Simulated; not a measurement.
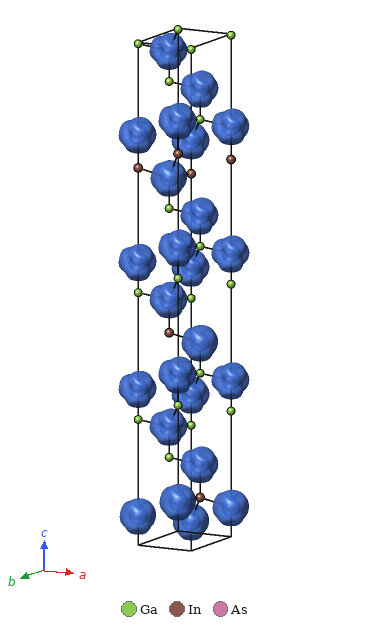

The picture shows: InGa$_{3}$As$_{4}$. Isosurface of the electron localisation function at 0.6 (blue), seen at an oblique angle. Core shells and regions of very low density are left out. Sticks mark near contacts.

Space group R3m; started from the ordered alloy on zincblende lattice prototype, which need not be the ambient phase.

These are results of DFT, PBE, plane waves, PAW, not measurements.

In a PAW calculation such maps are meaningful between the atoms, not at the nuclei.

```yaml
crystal:
  lattice:
    - [4.14272, 0.00000, 0.00000]
    - [-2.07136, 3.58770, 0.00000]
    - [0.00000, 0.00000, 40.64516]
  atoms:
    - { symbol: Ga, position: [0.66667, 0.33333, 0.33089] }
    - { symbol: Ga, position: [0.33333, 0.66667, 0.66422] }
    - { symbol: Ga, position: [0.00000, 0.00000, 0.99755] }
    - { symbol: Ga, position: [0.00000, 0.00000, 0.25002] }
    - { symbol: Ga, position: [0.66667, 0.33333, 0.58335] }
    - { symbol: Ga, position: [0.33333, 0.66667, 0.91668] }
    - { symbol: Ga, position: [0.33333, 0.66667, 0.16907] }
    - { symbol: Ga, position: [0.00000, 0.00000, 0.50240] }
    - { symbol: Ga, position: [0.66667, 0.33333, 0.83574] }
    - { symbol: In, position: [0.66667, 0.33333, 0.08375] }
    - { symbol: In, position: [0.33333, 0.66667, 0.41708] }
    - { symbol: In, position: [0.00000, 0.00000, 0.75041] }
    - { symbol: As, position: [0.00000, 0.00000, 0.31131] }
    - { symbol: As, position: [0.66667, 0.33333, 0.64465] }
    - { symbol: As, position: [0.33333, 0.66667, 0.97798] }
    - { symbol: As, position: [0.33333, 0.66667, 0.23036] }
    - { symbol: As, position: [0.00000, 0.00000, 0.56369] }
    - { symbol: As, position: [0.66667, 0.33333, 0.89703] }
    - { symbol: As, position: [0.66667, 0.33333, 0.14941] }
    - { symbol: As, position: [0.33333, 0.66667, 0.48274] }
    - { symbol: As, position: [0.00000, 0.00000, 0.81608] }
    - { symbol: As, position: [0.00000, 0.00000, 0.05853] }
    - { symbol: As, position: [0.66667, 0.33333, 0.39186] }
    - { symbol: As, position: [0.33333, 0.66667, 0.72520] }
```

Q: What do the ELF domains correspond to?

A: The ELF exceeds this value in twelve regions on As in which the atom's valence shell and bonds are merged, counted in one cell of 24 atoms. Any copies at cell faces, edges or corners count once. Along the contacts the grid gives the following. Ga–As (2.48 Å): the ELF peaks at about 0.75 between the atoms (a shared electron pair). In–As (2.60 Å): the ELF peaks at about 0.75 between the atoms.

The PBE relaxation behind this (8 atoms in its input) needed 92 s (wall time) on 2 threads of AMD EPYC 7R13 (Zen 3), with a peak memory of 0.86 GiB. Command: `dft run input.yaml --threads 2 --pin off --max-ram 29491MiB --backend cpu --events-out ev --progress --plain --runs-dir out`. The host was shared, so the time is rough. The program was a development build.
